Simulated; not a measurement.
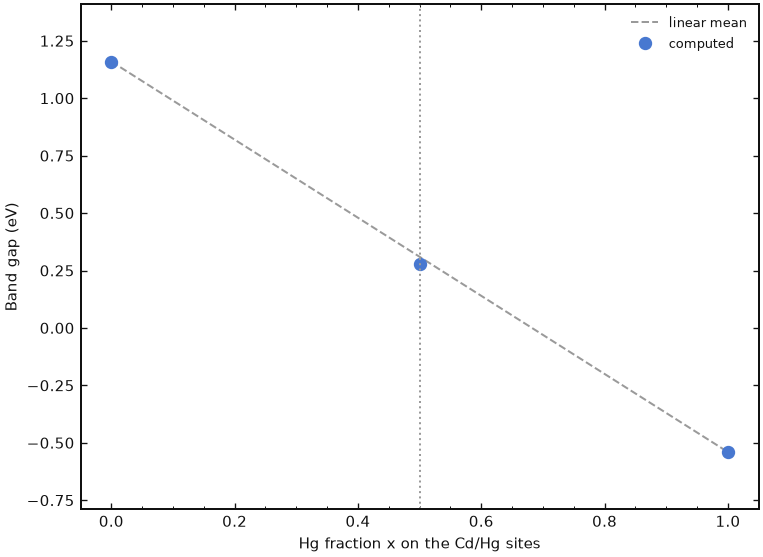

Band gap against composition for ordered alloys between CdTe (x = 0) and HgTe (x = 1) on the zincblende lattice, each cell relaxed with r2SCAN. Gaps are the smallest over the k points computed, and direct or indirect in the zone of each ordered cell. A negative value is an inverted gap at Γ. Level of theory: r2SCAN, built-in PAW set, no spin polarisation, no spin-orbit coupling.

```csv
cell,x,atoms,space group,volume (Å³/atom),gap (eV),kind
CdTe,0.00,2,F-43m,35.29,1.16,direct
CdHgTe2,0.50,4,P-4m2 (CuAu order),35.38,0.28,direct
HgTe,1.00,2,F-43m,35.58,−0.54,inverted
```

Estimate the gap of CdHgTe2 (x = 0.50, 4 atoms, space group R3m, CuPt order).

The linear mean of the end compounds is 0.31 eV; the mean bowing of the other cells, 0.1 eV, turns it into 0.28 eV. The run gives 0.15 eV (direct), 0.16 eV under the mean: a bowing parameter b = (mean − gap)/[x(1 − x)] of 0.7 eV.

The end compounds differ by 0.3 % in lattice parameter (cube root of the volume). Small ordered cells aren't random alloys; their gaps depend on the ordering. CuPt order stacks the two kinds of atom in [111] layers, which folds L onto Γ and pushes the conduction edge down. The PAW data sets were made with another functional. Spin-orbit coupling is left out, which matters for Hg and Te. LDA, GGA and most meta-GGA functionals understate gaps. CdHgTe2: the cell was built by a generator and needn't be a form met in nature.

Time and hardware: 4 timed runs behind this (r2SCAN single point; inputs of 2 to 4 atoms) needed 2.5 to 31 s of wall time each, on 2 to 4 threads of various Arm Neoverse and Intel Xeon processors (where recorded). Launch command of the longest: `dft run input.yaml --threads 2 --pin off --max-ram 2211MiB --backend cpu --events-out ev --progress --plain --runs-dir out`. Some hosts were shared with other jobs. The program was a development build.
